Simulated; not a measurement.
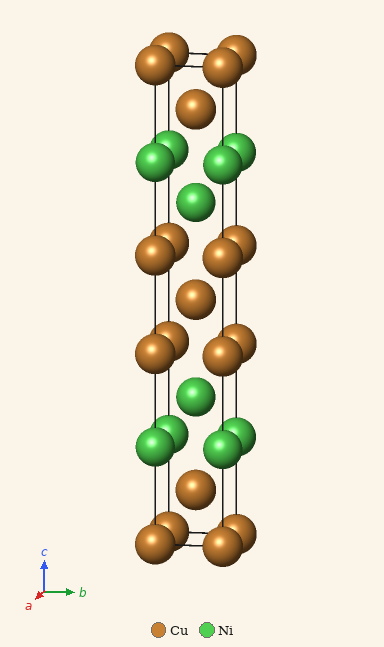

The image is a spheres-only drawing of a crystal, viewed slightly off an axis. The frame is the conventional unit cell; atoms at its boundary are shown with their periodic copies. Cell: a = 2.53 Å, b = 2.53 Å, c = 17.92 Å, α = 90.00°, β = 90.00°, γ = 90.00°.

Starting structure: a structure type filled with these elements by a generator (whether the compound takes this form wasn't checked). Earlier steps of the study, as a rule a relaxation of our own, may have changed the cell and positions, so they can lie some per cent off the listed ones. It was run through an electronic-structure code as a DFT input.

> What can be read from this drawing?

The solid is Cu₃Ni₂. Space group: I4/mmm (No. 139). Lattice: body-centred tetragonal. In the cell are 6 Cu, 4 Ni, which makes 2 formula units. Ni is surrounded by eight Ni and four Cu in a cuboctahedral arrangement (about 2.5 Å to Ni, 2.5 Å to Cu). Cu takes two kinds of site: 4e with eight Cu and four Ni in a cuboctahedral arrangement (about 2.6 Å to Cu, 2.5 Å to Ni); 2a with twelve Cu in a cuboctahedral arrangement at about 2.5 Å.

Run with an electronic-structure code, DFT PBE, scalar-relativistic, plane waves, PAW and these settings: an energy cutoff of 420 eV, k-points about 0.18 Å⁻¹ apart, Gaussian smearing of 0.1 eV, collinear spins.

> Which atoms carry magnetic moments in this run, and how do they order?

The state reached is ferromagnetic. Sizes: Ni 0.5 μB; net moment 0.8 μB in the run's cell of 5 atoms.

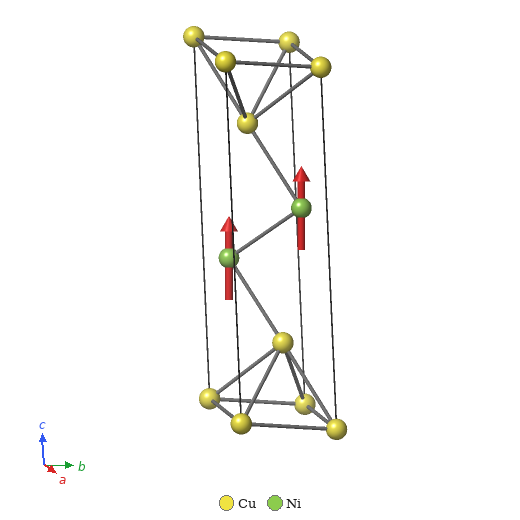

Site moments above 0.25 μB as arrows, small induced ones on non-metal atoms left out (red along the largest or up, blue against, purple across). The run's cell of 5 atoms is drawn in a reduced setting, so axes and origin can differ from the first picture.

> Classify it as metallic or gapped, with the value.

No gap: in this calculation bands cross the Fermi level.

> Give the Bader charge of each element.

Cu +0.01 e; Ni -0.02 e.

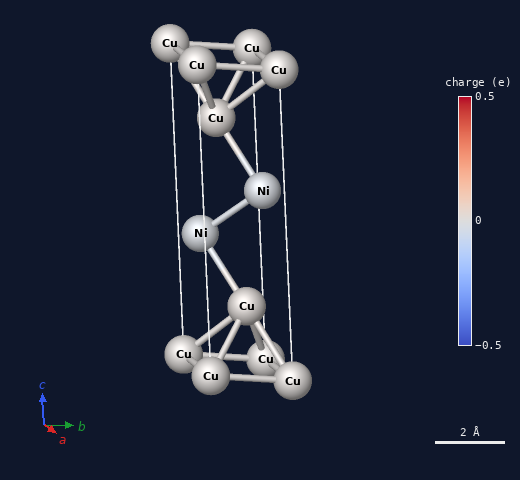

The atoms coloured by those charges. The run's cell of 5 atoms is drawn in a reduced setting, so axes and origin can differ from the first picture.

> Has the structure come to rest?

Yes. All forces vanish to within 0.01 eV/Å. The pressure is 0.0 GPa, close to zero.

Time and hardware: the run behind this (5 atoms in its input, 2 SCF iterations) took 2.5 min on 4 threads of Arm Neoverse V2, with a peak memory of 2.9 GiB. Command: `dft run input.yaml --threads 4 --pin off --max-ram 8192MiB --backend cpu --events-out ev --progress --plain --runs-dir out`. The host was shared, and the program was a development build.
